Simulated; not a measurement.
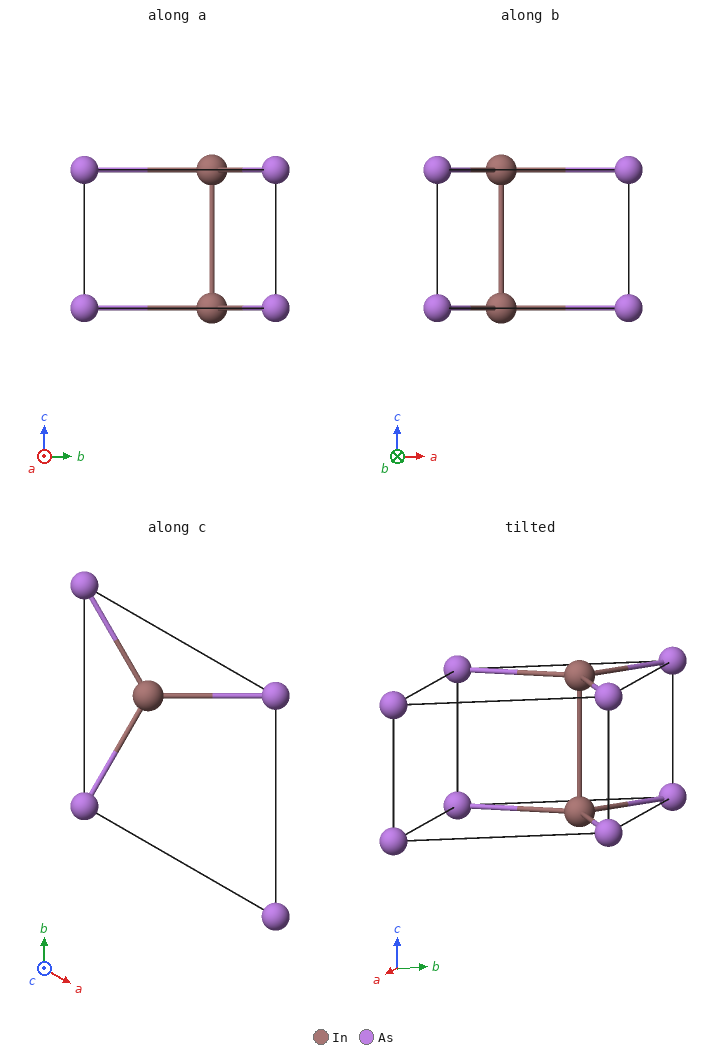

Ball-and-stick model, viewed along the a axis, along the b axis, along the c axis and slightly off an axis. The wireframe shows the conventional unit cell.

Lattice parameters: a = 4.701 Å, b = 4.701 Å, c = 2.942 Å, α = 90.00°, β = 90.00°, γ = 120.00°.

Q: Record the structure as a table of Wyckoff sites.

A: Space group P-6m2 (No. 187).
| atom | site | x | y | z |
| --- | --- | --- | --- | --- |
| In | 1c | 0.3333 | 0.6667 | 0.0000 |
| As | 1a | 0.0000 | 0.0000 | 0.0000 |

The cell started as a structure type filled with these elements by a generator (whether the compound takes this form wasn't checked). Cell shown after relaxation with DFT PBE+D3(BJ), scalar-relativistic, plane waves, PAW.

Run time: the PBE+D3(BJ) cell relaxation behind this (2 atoms in its input) needed 6.1 min on one thread of Arm Neoverse V2, with a peak memory of 0.58 GiB. The host was shared, so the time is rough. The program was a development build.
